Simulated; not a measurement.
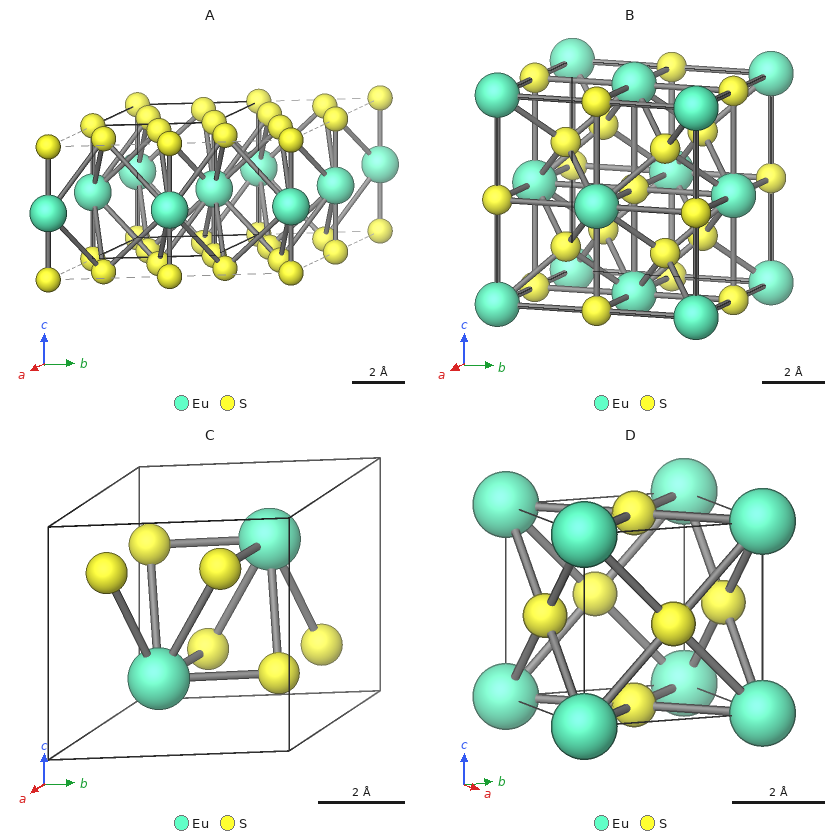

Four structures of EuS3, each relaxed to rest (conventional cells in solid outline, small ones repeated, each panel with its own scale). Method: DFT PBE, scalar-relativistic, plane waves, PAW, with collinear spins.

What are the structures shown?

A: 4 atoms a cell on a primitive hexagonal lattice, P6/mmm; B: D0₃ (BiF₃ or Fe₃Al type), Fm-3m; C: 8 atoms a cell on a primitive hexagonal lattice, P6_3/mmc; D: Cu₃Au (L1₂) type, Pm-3m.

Rank them by energy, lowest first.

C, then D (+109 meV/atom), B (+288 meV/atom) and A (+601 meV/atom), energies at zero smearing.

Collect the results in a table.

| panel | structure | E − E(lowest) (meV/atom) | volume (Å³/atom) | gap (eV) |
| --- | --- | --- | --- | --- |
| C | P6_3/mmc | 0 | 19.9 | metal |
| D | Pm-3m | 109 | 19.5 | metal |
| B | Fm-3m | 288 | 20.3 | metal |
| A | P6/mmm | 601 | 26.2 | metal |

Some of these may be structure types tried for this composition rather than known phases, and the most stable form need not be among them. Gaps are taken on the k-mesh, the band path or extra points of each run.

Run times: 4 timed runs behind this (PBE cell relaxation; inputs of 4 to 8 atoms) took 41 s to 2.9 min of wall time each, on one thread of Intel Xeon Platinum 8375C (Ice Lake). The hosts were shared, so the times are rough. The program was a development build.
